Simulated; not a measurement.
Input of the run:

```
crystal:
  lattice:
    - [0.0, 3.1083587222, 3.1083587222]
    - [3.1083587222, 0.0, 3.1083587222]
    - [3.1083587222, 3.1083587222, 0.0]
  atoms:
    - { symbol: Ag, position: [0.0, 0.0, 0.0] }
    - { symbol: Ag, position: [0.25, 0.25, 0.25] }
kpoints:
  mp_grid: { grid: [11, 11, 11] }
  band_path:
    path:
      - [0.0, 0.0, 0.0]
      - [0.5, 0.0, 0.5]
      - [0.625, 0.25, 0.625]
      - [0.375, 0.375, 0.75]
      - [0.0, 0.0, 0.0]
      - [0.5, 0.5, 0.5]
      - [0.5, 0.25, 0.75]
      - [0.5, 0.0, 0.5]
    npoints: 8
scf:
  occupations: { method: fermi_dirac, width: 0.05 }
hamiltonian:
  xc: pbe
  pseudopotentials: { kind: all_electron, lapw: { basis_error: 0.0005 } }
output:
  forces: true
  stress: true
  eigenvalues: true
  fatbands: true
  populations: true
  dos: { projected: true, de: 0.2, e_range: [-14, 8] }
```

What will the band structure and density of states look like? The path is Γ–X–U–K–Γ–L–W–X.

A metal: 2 bands cross the Fermi level along this path. The last band that the electron count would fill rises to 0.39 eV above the Fermi level at W, leaving holes there, and the next band dips to 0.58 eV below it at L, holding electrons: an overlap of 0.97 eV. The density of states at the Fermi level is about 0.51 per eV and cell (mean within 0.25 eV), or 0.25 per atom. By projected weight, the states within 0.3 eV of the Fermi level are Ag 5s (90 %).

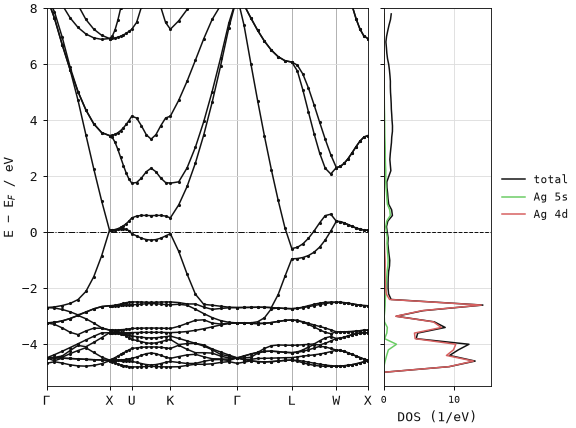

Band structure and density of states. Energies are counted from the Fermi level. The path runs straight from each named point to the next. The partial curves are projected on atomic shells; they sum to less than the total at higher energies, where shells without a projector contribute.

Source: calculation with the program.

Timing: the run behind this (2 atoms in its input) took 48 s of wall time on one thread (processor not recorded). The program was a development build.
